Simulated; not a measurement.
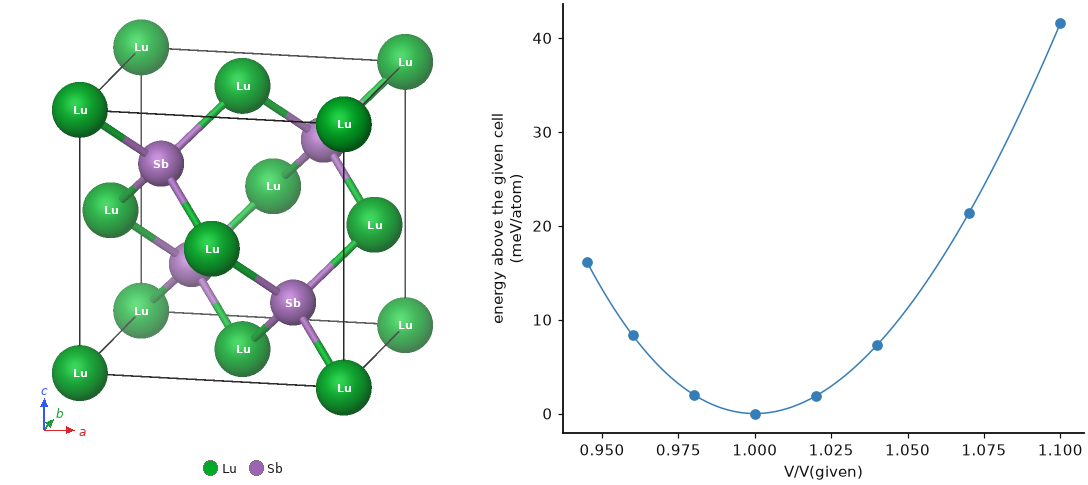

Plotted: energy above the given cell against V/V(given) for LuSb, space group F-43m (No. 216) (cell built by us, not taken from a database). The conventional cell is drawn beside the plot.

Starting cell:
```yaml
crystal:
  lattice:
    - [0.00000, 3.42149, 3.42149]
    - [3.42149, 0.00000, 3.42149]
    - [3.42149, 3.42149, 0.00000]
  atoms:
    - { symbol: Lu, position: [0.00000, 0.00000, 0.00000] }
    - { symbol: Sb, position: [0.25000, 0.25000, 0.25000] }
```

Method: plane-wave density functional theory, PAW datasets, Gaussian smearing 0.05 eV: equation of state, the given cell scaled in volume with shape and atoms relaxed at each volume (as far as symmetry leaves them free); third-order Birch-Murnaghan fit. Level: PBE, no spin polarisation.

PAW set soft_2; wave cutoff 420 eV; k mesh 10×10×10.

V(given) is 40.05 Å³/atom.

This calculation gives: equilibrium volume 40.06 Å³/atom and bulk modulus 39.0 GPa.

Now Sb is replaced by P on all its sites, which gives LuP in the same structure. Predict the effect.

The equilibrium volume falls from 40.06 to 29.23 Å³/atom (−27 %) and the bulk modulus rises from 39.0 to 59.0 GPa (+51 %).

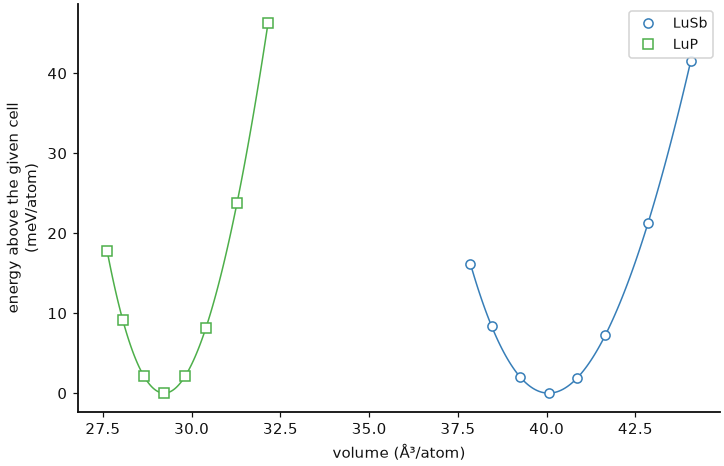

The two results together.

V0 and the bulk modulus come from third-order Birch–Murnaghan fits.

Run times: 16 of the runs behind this (PBE single point; inputs of 2 atoms) needed 3.2 to 31 s of wall time each (median 4.4 s), on 2 threads of Arm Neoverse V1 or Arm Neoverse V2. Launch command: `dft run input.yaml --threads 2 --pin off --max-ram 2662MiB --backend cpu --events-out ev --progress --plain --runs-dir out`. The hosts were shared with other jobs. The program was a development build.
